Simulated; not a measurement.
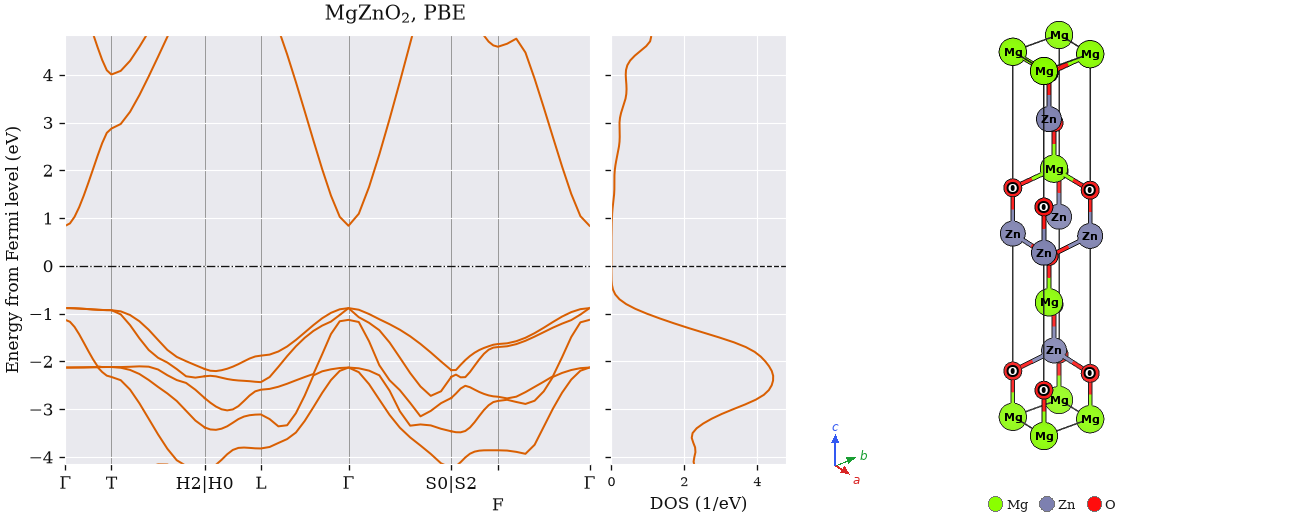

Band structure and density of states, beside the structure. Energies are counted from the Fermi level. The DOS curve is built from the levels of the k mesh with Gaussians 0.55 eV wide, which also blur the band edges; ripples of that width can come from the mesh.

Input of the run:

```
crystal:
  lattice:
    - [1.6137582993, 0.9317037885, 5.2363836475]
    - [-1.6137582993, 0.9317037885, 5.2363836475]
    - [0.0, -1.863407577, 5.2363836475]
  atoms:
    - { symbol: Mg, position: [1.0012442518, 0.0012442518, 0.0012442518] }
    - { symbol: Zn, position: [0.4992156378, 0.4992156378, 0.4992156378] }
    - { symbol: O, position: [0.3738383407, 0.3738383407, 0.3738383407] }
    - { symbol: O, position: [0.8757017696, 0.8757017696, 0.8757017696] }
kpoints:
  mp_grid: { grid: [10, 10, 10] }
  band_path:
    path:
      - [[0.0, 0.0, 0.0], [-0.5, -0.5, -0.5], [-0.5, -0.1877724535189, -0.8122275464811]]
      - [[-0.1877724535189, 0.1877724535189, -0.5], [5.182700854084e-17, -8.953097730198e-17, -0.5], [0.0, 0.0, 0.0], [-1.677878973639e-17, 0.3438862267594, -0.3438862267594]]
      - [[-0.3438862267594, -1.333955466307e-17, -0.6561137732406], [-0.5, -6.225397181826e-19, -0.5], [0.0, 0.0, 0.0]]
    npoints: 10
hamiltonian:
  xc: pbe
scf:
  occupations: { method: fermi_dirac, width: 0.02 }
  n_extra_bands: 5
output:
  forces: true
  stress: true
  eigenvalues: true
```

System: MgZnO$_{2}$ (ordered alloy on zincblende lattice), space group R3m (No. 160), 4 atoms in the primitive cell, relaxed with r2SCAN.

Level of theory: PBE, built-in PAW set, no spin polarisation, no spin-orbit coupling, 10×10×10 k mesh, 420 eV cutoff, Fermi-Dirac smearing of 0.02 eV.

Metal, semiconductor or insulator, and what is the gap?

Answer. The material is gapped. The gap along this path is 1.72 eV and direct: both edges lie at Γ. At T the top valence band lies only 0.04 eV lower.

What are the direct gaps at F, T and Γ?

Answer. The direct gaps are 6.22 eV at F, 3.80 eV at T and 1.72 eV at Γ.

How many bands meet at the valence-band top?

Answer. Two bands meet at the valence-band top at Γ: it is doubly degenerate (spin aside).

Where is the tallest peak of the filled states in the window?

Answer. Within the window shown, the tallest peak of the filled states lies 1.4 eV under the valence-band top, at about 4.4 states per eV and cell.

LDA, GGA and most meta-GGA functionals understate gaps. The cell is at 5 GPa in this functional. The cell was built by a generator and needn't be a form met in nature. In reduced coordinates of the cell that was run, L is (0.5, 0, 0) and F is (0.5, 0.5, 0).

The PBE band structure behind this (4 atoms in its input) took 7.8 s of wall time on 2 threads of Arm Neoverse V2. Launch command: `dft run input.yaml --threads 2 --pin off --max-ram 2211MiB --backend cpu --events-out ev --progress --plain --runs-dir out`. The host was shared, so the time is rough. The program was a development build.
